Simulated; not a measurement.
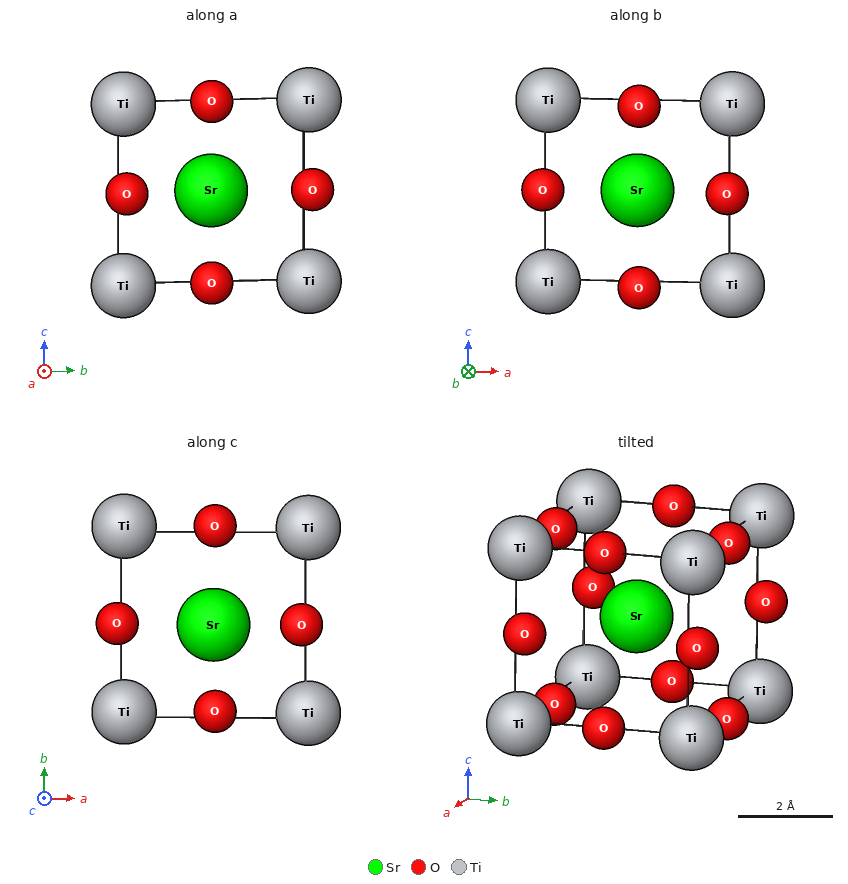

Crystal structure, spheres-only style, seen along the a axis, along the b axis, along the c axis and slightly off an axis. Thin lines show the unit cell, with boundary atoms drawn in all their periodic places.

Lattice parameters: a = 3.961 Å, b = 3.991 Å, c = 3.901 Å, α = 88.67°, β = 91.18°, γ = 90.42°. Put a along x and b in the xy plane.

### Give the atomic positions as a POSCAR file, with free fractional coordinates to two decimals.

```
Sr O Ti
1.0
     3.961    0.000    0.000
    -0.029    3.991    0.000
    -0.080    0.090    3.899
Sr O Ti
1 3 1
Direct
  0.50 0.50 0.50
  0.51 0.03 0.96
  0.99 0.05 0.49
  0.98 0.50 0.99
  0.01 0.03 0.99
```

What is drawn is a known structure type with the cell strained and the atoms shaken on purpose; it hasn't been relaxed. A calculation with the program used it as input.

At this level of theory the cell isn't at rest (stretched, at -4 GPa and force components up to 1.2 eV/Å), so its distances can differ from those at equilibrium, the more so the softer the solid.

Timing: the run behind this (5 atoms in its input) needed 38 s of wall time on one thread (processor not recorded). The program was a development build.
